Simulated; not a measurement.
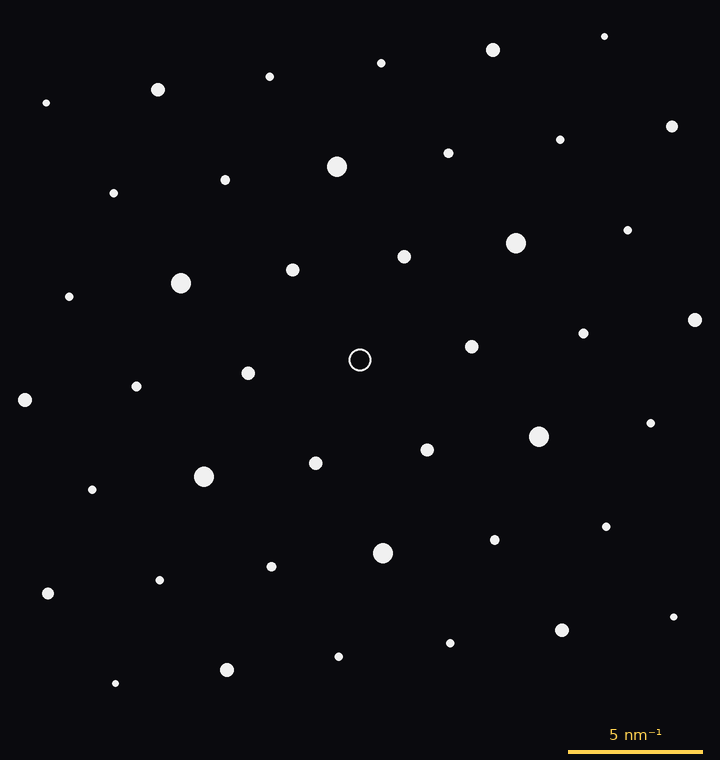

The pattern is a kinematic simulation for 120 kV electrons (no multiple scattering; isotropic B = 0.5 Å²).

### Read the repeat vectors of the pattern off the scale bar.

The spots form a hexagonal net with both shortest vectors at d = 2.37 Å, 60.0° apart.

### What is the point symmetry of the pattern, intensities included?

6mm. Such a pattern arises along the three- or sixfold axis of a trigonal, hexagonal or cubic crystal.

### Which crystal and zone produced it?

This cannot be fixed from one zone alone; the pattern is [001] of Ir, space group P6_3/mmc (No. 194), a = 2.738 Å, c = 8.952 Å (hexagonal axes). The net vectors are 1 -1 0 and 1 0 0. Structure: the geometry relaxed with the program, DFT, PBE, plane waves (420 eV) with PAW, scalar-relativistic; the starting structure was generated, so it need not be a known form of this composition.

Cost: a run of the PBE relaxation behind this (4 atoms in its input) needed 58 s of wall time on 2 threads of Intel Xeon Platinum 8259CL (Skylake/Cascade Lake), with a peak memory of 0.56 GiB. The host was shared with other jobs. The program was a development build.
